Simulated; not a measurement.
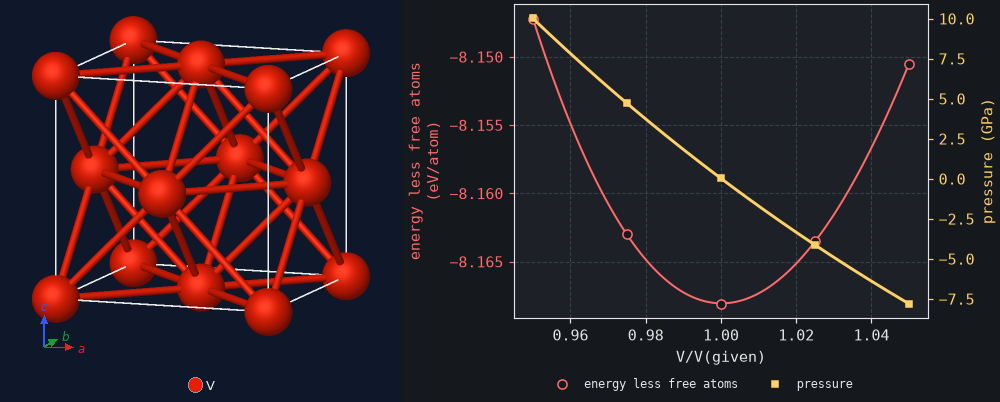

Caption: Energy less free atoms and pressure against V/V(given) for V, space group Fm-3m (No. 225). The conventional cell is drawn beside the plot.

V(given) is 13.90 Å³/atom.

A third-order Birch–Murnaghan fit gives V0 = 13.90 Å³/atom, B0 = 176 GPa and B′ = 3.8. The energy less free atoms is −8.1472 eV/atom at V/V(given) 0.950 and −8.1505 eV/atom at 1.050; the lowest computed point is at V/V(given) 1.000 (−8.1681 eV/atom). The pressure falls from 10.0 GPa at V/V(given) 0.950 to −7.8 GPa at 1.050, and changes sign near 1.000.

Computed with an electronic-structure code: periodic Kohn-Sham DFT of a crystal at fixed atoms, scaled to the stated factor times the given cell; pressure positive in compression, energy less spherical unpolarised free atoms. Level: PBE, collinear spin. The state reached is without moments.

```
           setting              value
            method  all-electron LAPW
        relativity             scalar
            k mesh           19×19×19
       occupations        Fermi–Dirac
    smearing width            0.05 eV
basis error target       1 (meV/atom)
           nucleus           Gaussian
```

Cell as given: a = 2.699 Å, b = 2.699 Å, c = 2.699 Å, α = 60.00°, β = 60.00°, γ = 60.00°; 1 atom.

Time and hardware: 5 timed runs behind this took 29 to 31 s of wall time each (median 29 s), on one thread (processor not recorded). The program was a development build.
